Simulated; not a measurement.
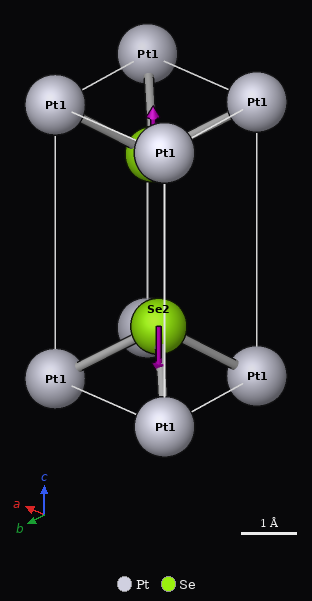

Crystalline PtSe$_{2}$ (built on the 1T (CdI2) bulk type). The purple arrows show how the atoms are displaced (without the part that the change of the cell carries along), magnified 20 times. Besides, the cell is strained by +4.0 % along c and none across it (volume +4.0 %). Style: ball-and-stick. Shown: the cell of the calculation, from a free direction.

Method: DFT, r2SCAN, plane waves, PAW. Settings: plane-wave cutoff 500 eV; k-point mesh 12 × 12 × 6; occupations fermi dirac; smearing width 0.02 eV; no spin polarisation.

Question: How are the atoms displaced, and what does the calculation give?

Answer: The Se atoms are displaced by 0.05 Å relative to the cell. No relaxation follows. Energy change: −6.1 meV per atom. The pressure goes from 1.4 to 0.4 GPa. The principal stresses (compression positive) are 0.6 GPa along c and 0.3 GPa across it. The largest forces, 0.029 eV/Å, act on 2 Se atoms of the calculation's cell. The space group stays P-3m1 (No. 164).

Limits of the set-up: without a dispersion correction the spacing of layers or molecules that only dispersion holds together is unreliable.

Cost: of two timed runs behind this (r2SCAN single point; inputs of 3 atoms), the shorter took 7.3 s of wall time and the longer 8.8 s, on 2 threads of AMD EPYC 7R13 (Zen 3). Launch command: `dft run input.yaml --threads 2 --pin off --max-ram 29491MiB --backend cpu --events-out ev --progress --plain --runs-dir out`. The hosts were shared with other jobs. The program was a development build.
